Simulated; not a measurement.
System: YbTl₃, space group Pm-3m (No. 221) (cell built by us, not taken from a database).

Structure:
```
Yb Tl
1.0
     4.63319    0.00000    0.00000
     0.00000    4.63319    0.00000
     0.00000    0.00000    4.63319
Yb Tl
1 3
Cartesian
  0.0000 0.0000 0.0000
  0.0000 2.3166 2.3166
  2.3166 2.3166 0.0000
  2.3166 0.0000 2.3166
```

Input of one of the runs behind the figure:
```
crystal:
  lattice:
    - [4.6331941594, 0.0, 0.0]
    - [0.0, 4.6331941594, 0.0]
    - [0.0, 0.0, 4.6331941594]
  atoms:
    - { symbol: Yb, position: [0.0, 0.0, 0.0] }
    - { symbol: Tl, position: [0.0, 0.5, 0.5] }
    - { symbol: Tl, position: [0.5, 0.5, 0.0] }
    - { symbol: Tl, position: [0.5, 0.0, 0.5] }
basis:
  ecutwfc: 420
  ecutrho_ratio: 4
kpoints:
  mp_grid: { grid: [6, 6, 6] }
hamiltonian:
  xc: lda
scf:
  occupations: { method: gaussian, width: 0.05 }
output:
  forces: true
  stress: true
  eigenvalues: true
```

Command:
```bash
dft run input.yaml --threads 4 --pin off --max-ram 6144MiB --backend cpu --events-out ev --progress --plain --runs-dir out
```

How it was computed, with an electronic-structure code: plane-wave density functional theory, PAW datasets, Gaussian smearing 0.05 eV: equation of state, the given zero-pressure cell scaled in volume with shape and atoms relaxed (as far as symmetry leaves them free). Level: LDA, no spin polarisation. The state reached is without moments.

| setting | value |
| --- | --- |
| exact exchange fraction | 0 |
| fraction rule | fixed |
| exchange screening | 0 1/Å |
| wave cutoff | 420 eV |
| k mesh | 6×6×6 |

V(given) is 24.86 Å³/atom.

Describe the result: the energy above the given cell and pressure against V/V(given). The V/V(given) takes the values 0.96, 0.98, 1.00, 1.02, 1.04.

The energy above the given cell is 7.17 meV/atom at V/V(given) 0.96 and 6.01 meV/atom at 1.04; the lowest computed point is at V/V(given) 1.00 (0.00 meV/atom), and no other minimum shows. The pressure falls from 2.38 GPa at V/V(given) 0.96 to −1.88 GPa at 1.04, and changes sign near 1.00. The bulk modulus is 52.8 GPa. The bulk modulus pressure slope is 4.69.

```tsv
V/V(given)	energy above the given cell (meV/atom)	pressure (GPa)
0.96	7.17	2.38
0.98	1.75	1.12
1.00	0.00	0.00
1.02	1.54	-0.99
1.04	6.01	-1.88
```

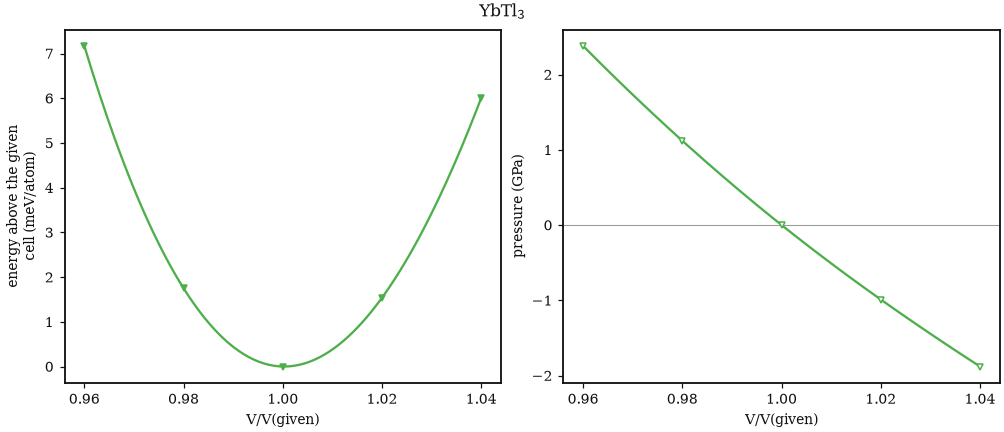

Limits of the calculation: no spin-orbit coupling, which matters for these elements.

Time and hardware: 5 of the runs behind this (LDA single point; inputs of 4 atoms) took 1.4 to 1.6 s of wall time each (median 1.5 s), on 4 threads of Arm Neoverse V2. The hosts were shared, so the times are rough. The program was a development build.
